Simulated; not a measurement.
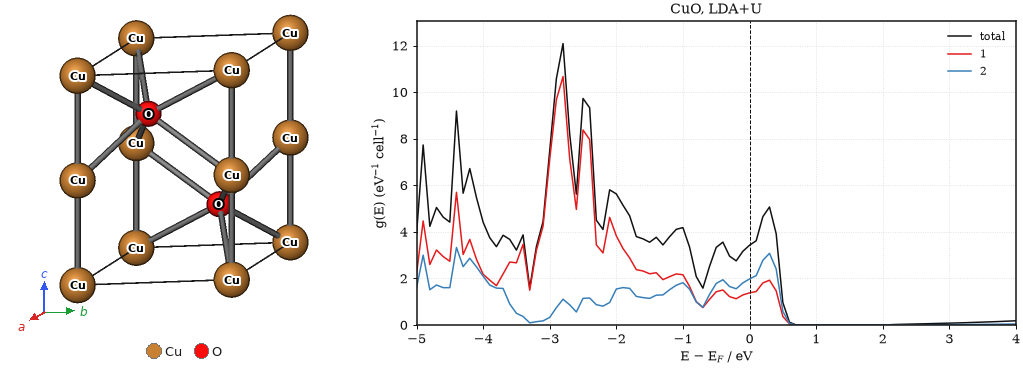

Density of states, beside the structure. Energies are counted from the Fermi level. The partial curves are projected on Löwdin-orthogonalised atomic shells.

The material is NiAs-type CuO, space group P6_3/mmc (No. 194), 4 atoms in the cell; a = 3.180 Å, c = 4.431 Å (hexagonal axes).

LDA, Cu d U = 4 eV, built-in PAW, no spin polarisation, no spin-orbit coupling, 10×10×6 k mesh in the self-consistent step, 420 eV cutoff, Fermi-Dirac smearing of 0.05 eV.

> Assign each number in the legend. The candidates: Cu d, O p.

1 is Cu d; 2 is O p.

> Metal or insulator, and how many states lie at the Fermi level?

It is a metal. The density of states at the Fermi level is about 3.5 per eV and cell (mean within 0.25 eV), or 0.88 per atom.

The density of states comes from the program's own step for it, whose mesh and broadening can differ from those of the self-consistent step. The run has no spin polarisation, though such a crystal can be magnetic. The PAW data sets were made with another functional. The cell is at −8 GPa in this functional. The usual form of CuO is monoclinic. The cell was built from a pattern and not relaxed, so its bond lengths can be off.

A run of the calculation behind this (4 atoms in its input) needed 7.1 s (wall time) on 2 threads of Arm Neoverse V2, with a peak memory of 0.41 GiB. Command: `dft run input.yaml --threads 2 --pin off --max-ram 5632MiB --backend cpu --events-out ev --progress --plain --runs-dir out`. The host was shared with other jobs. The program was a development build.
